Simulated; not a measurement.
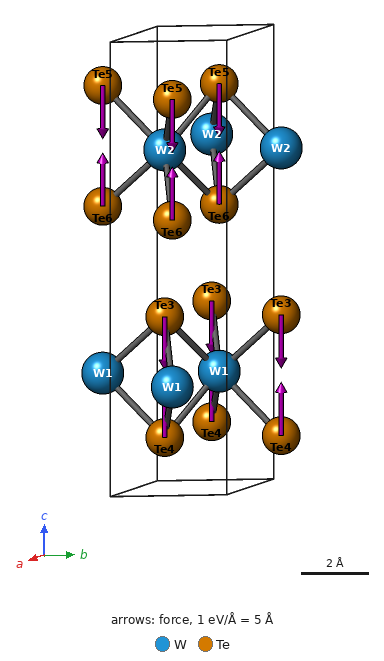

Starting geometry of solid Te₂W (built on the 2H (MoS2) bulk type) with the computed forces as purple arrows. The picture is a ball-and-stick view of the cell of the calculation, seen slightly off an axis.

All numbers below come from an electronic-structure code, DFT, r2SCAN+rVV10, plane waves, PAW. Set-up: plane-wave cutoff 500 eV; k-point mesh 12 × 12 × 2; occupations fermi dirac; smearing width 0.02 eV; no spin polarisation; cell and atoms relaxed; force threshold 0.005 eV/Å.

> Is this structure relaxed? If not, where do the atoms go?

It isn't relaxed: the largest force vector, on Te atoms, is 0.33 eV/Å. The atoms end up moving mostly along the starting forces (cosine between the two patterns 1.00). The largest moves relative to the cell, 0.089 Å, are those of Te3, Te4, Te5 and Te6. Te6 goes along +c. W stays in place. The drawn cell changes as follows: a = b 3.501 → 3.539 Å (+1.1 %), c 13.729 → 14.206 Å (+3.5 %); the volume changes by +5.7 %. The space group stays P6_3/mmc (No. 194). After 3 accepted moves (5 points after the start) the energy has fallen by 73.7 meV per cell of the calculation. The largest force component goes from 0.33 to 0.0046 eV/Å. The pressure goes from 1.23 to −0.02 GPa. The line search rejected the trial step at point 1 of the run, counted from 0. The SCF was repeated once at an unchanged geometry on a basis and grid sized afresh for the cell, which shifted the energy by 2.3 meV per cell of the calculation at most. The run took 77 s on 2 threads of AMD EPYC 7R13 Processor (Zen 3) (shared host), peak memory 1.3 GiB.
